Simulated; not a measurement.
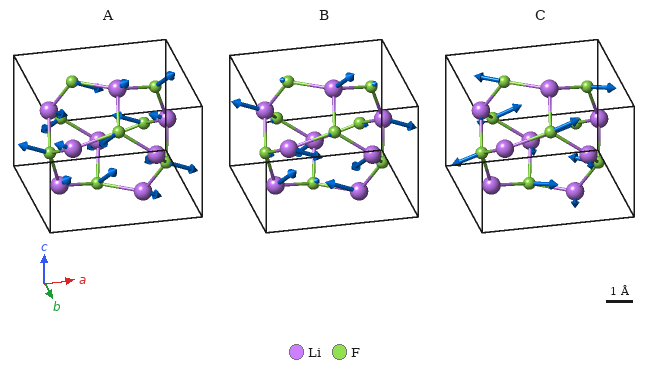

Modes of crystalline LiF (a generated structure), space group I4cm (No. 108), at the zone centre (one member of each degenerate set). The blue arrows give the relative displacements of the atoms. Style: ball-and-stick. Shown: the conventional cell (2 times the calculation's cell), from a free direction. Lengths and directions refer to the drawn axes.

Method: DFT PBE, scalar-relativistic, plane waves, PAW.

Frequencies are those without the non-analytic (LO–TO) term.

Which are infrared-active and which Raman-active?

A is B₁, Raman-active by symmetry (163 cm⁻¹). B is A₂, silent by symmetry (neither infrared- nor Raman-active) (314 cm⁻¹). C is E, infrared- and Raman-active by symmetry (261 cm⁻¹).

Timing: the PBE phonon run behind this took 17 min of wall time on one thread of Arm Neoverse V1, with a peak memory of 1.3 GiB. The host was shared with other jobs. The program was a development build.
